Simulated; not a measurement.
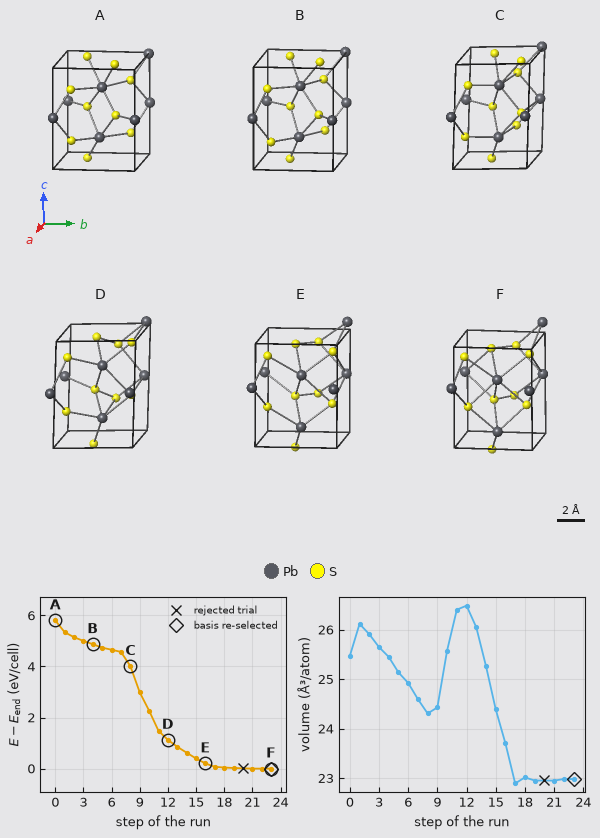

Frames of a relaxation of a crystal of PbS₂ (built on the MgH2-136 type type), marked on the history of the run. Style: ball-and-stick. Shown: the cell of the calculation, slightly off an axis.

Case: shaken.

The calculation used DFT, PBEsol, plane waves, PAW. (plane-wave cutoff 420 eV; k-point mesh 4 × 4 × 2; occupations fermi dirac; smearing width 0.05 eV; no spin polarisation; cell and atoms relaxed; force threshold 0.01 eV/Å; at most 120 steps)

Q: What happens along the run?

A: Over 21 accepted moves (23 points after the start) the energy falls by 5.803 eV per cell of the calculation. Largest force component: 1 eV/Å at the start, 0.0015 eV/Å at the end. Pressure: 2.38 GPa at the start and 0.00 GPa at the end. The line search rejected the trial step at point 20 of the run, counted from 0. The SCF was repeated once at an unchanged geometry on a basis and grid sized afresh for the cell, which shifted the energy by 1.8 meV per cell of the calculation at most. The atom that moves furthest relative to the cell is an S atom (1.89 Å along [−2 −3 2]). Largest moves by element: S 1.89 Å, Pb 1.42 Å. The drawn cell changes as follows: a 6.254 → 5.952 Å (−4.8 %), b 6.247 → 5.949 Å (−4.8 %), c 7.826 → 7.788 Å (−0.5 %), α 89.3° → 90.0°, β 89.3° → 90.0°, γ 91.2° → 90.0°; the volume changes by −9.8 %. Among the contacts that change: Pb–S 6.035 → 2.990 Å, Pb–S 6.132 → 3.137 Å, Pb–S 5.970 → 2.990 Å, Pb–S 6.014 → 3.136 Å. New near contacts form: Pb–S (4.57 → 2.99 Å), Pb–S (4.67 → 2.99 Å), Pb–S (4.69 → 2.99 Å), Pb–S (4.71 → 2.99 Å). Near contacts open: Pb–S (2.59 → 4.15 Å), Pb–S (2.73 → 4.15 Å), Pb–S (2.77 → 4.35 Å), Pb–S (2.86 → 4.35 Å). Bond angles that change, for instance: S–Pb–S 92.3° → 63.4°, S–Pb–S 88.4° → 63.4°, S–Pb–S 86.6° → 63.4°. The space group (tolerance 0.01 Å) goes from P1 (No. 1) to P4/mnc (No. 128). The run took 2.7 min on 1 × NVIDIA H100 80GB HBM3 with 2 threads of AMD EPYC 7R13 Processor (Zen 3), with other jobs on the host, peak memory 1.3 GiB. Energy changes below include the shifts from bases selected anew. From step 0 to 4: an S atom moves most (0.51 Å), energy −0.931 eV per cell of the calculation. From step 4 to 8: an S atom moves most (0.66 Å), volume −4.5 %, energy −0.858 eV per cell of the calculation. From step 8 to 12: an S atom moves most (0.64 Å), volume +9.0 %, energy −2.890 eV per cell of the calculation. From step 12 to 16: a Pb atom moves most (0.66 Å), volume −10.5 %, energy −0.925 eV per cell of the calculation. From step 16 to 23: Pb and S atoms move most (0.28 Å), volume −3.0 %, energy −0.200 eV per cell of the calculation.

```csv
step,"E − E(0), meV/atom","largest force component, eV/Å","pressure, GPa","volume, Å³/atom",note
0,0.00,1.0168,2.38,25.471,
1,-38.35,0.3933,0.00,26.118,
2,-54.71,0.3277,0.02,25.908,
3,-66.84,0.3940,-0.15,25.648,
4,-77.55,0.4140,-0.26,25.451,
5,-88.88,0.3821,-0.22,25.137,
6,-95.56,0.2656,-0.09,24.924,
7,-102.73,0.3988,0.30,24.596,
8,-149.03,0.9834,2.19,24.307,
9,-234.79,1.2005,4.40,24.429,
10,-294.67,1.5269,3.84,25.579,
11,-360.40,0.8654,0.61,26.404,
12,-389.83,0.4168,-1.51,26.487,
13,-412.51,0.5762,-1.81,26.049,
14,-431.79,0.5822,-1.39,25.264,
15,-450.62,0.4964,-0.82,24.391,
16,-466.93,0.3041,-0.67,23.702,
17,-477.83,0.0543,0.39,22.893,
18,-480.18,0.2168,-0.21,23.015,
19,-481.72,0.1806,-0.08,22.952,
20,-480.68,0.2317,0.29,22.963,rejected
21,-483.72,0.0124,0.07,22.951,
22,-483.75,0.0015,0.00,22.982,
23,-483.60,0.0015,0.00,22.982,"same geometry, new basis"
```
